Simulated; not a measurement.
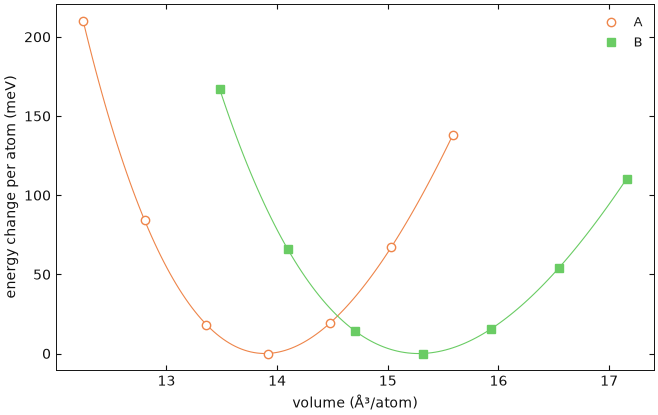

The figure compares two calculations of the energy against volume, each curve from its own zero. The first is for Rh, space group Im-3m (No. 229).

The cell holds 1 atom.

Computed with an electronic-structure code: plane-wave DFT, scalar-relativistic PAW made under PBE with cores redone for the functional, no dispersion; the given relaxed cell is scaled uniformly, energy at zero smearing counts from the unscaled cell, pressure at the given Fermi-Dirac smearing is positive in compression. Level: BLYP, no spin polarisation.

```json
{"setting": "wave cutoff", "value": "420 eV"}
{"setting": "smearing width", "value": "0.1 eV"}
{"setting": "k mesh", "value": "16×16×16"}
```

In the second, the level changes from BLYP to PBEsol, each curve being scaled from that level's own relaxed cell.

> Which of A and B is the second calculation, and what did the change do?

A. The equilibrium volume falls from 15.28 to 13.89 Å³/atom (−9.1 %) and the bulk modulus rises from 195 to 269 GPa (+38 %).

V0 and the bulk modulus come from third-order Birch–Murnaghan fits.

Wall times: PBEsol equation of state (7 runs), 0.51 to 0.74 s each; BLYP equation of state (7 runs), 0.97 to 1.3 s each. They ran on 2 threads (processor not recorded). The times give a sense of scale, and aren't a controlled comparison. The program was a development build.
